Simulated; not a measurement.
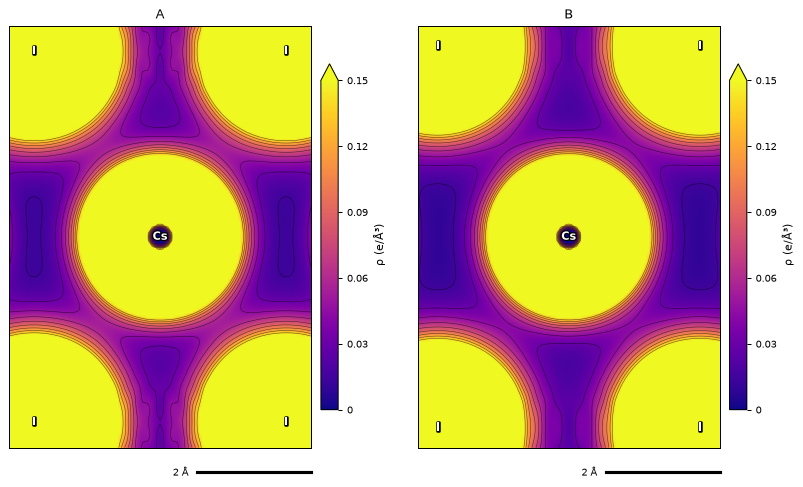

CsI. The valence electron density of two cells that differ in size and shape, on the (11̄0) plane of each (indices in the axes of the calculation cell), at one length scale and on one colour scale; one has 47.0 and the other 51.8 Å³ an atom.

Computed with DFT, r2SCAN, plane waves, PAW.

In a PAW calculation such maps are meaningful between the atoms, not at the nuclei.

Which panel shows the smaller cell, and what does the compression change?

Panel A is the smaller cell, by 9 % in volume. From the larger cell to the smaller, Cs–I goes from 4.07 to 3.94 Å, and the density at its midpoint from 0.05 to 0.06 e/Å³; the pressure goes from −0.6 to 0.6 GPa; the Kohn–Sham gap goes from 4.2 eV to 4.4 eV.

Run times: of two timed runs behind this (r2SCAN single point; inputs of 2 atoms), the shorter took 4.4 s of wall time and the longer 4.5 s, on 4 threads of Arm Neoverse V1. The hosts were shared, and the program was a development build.
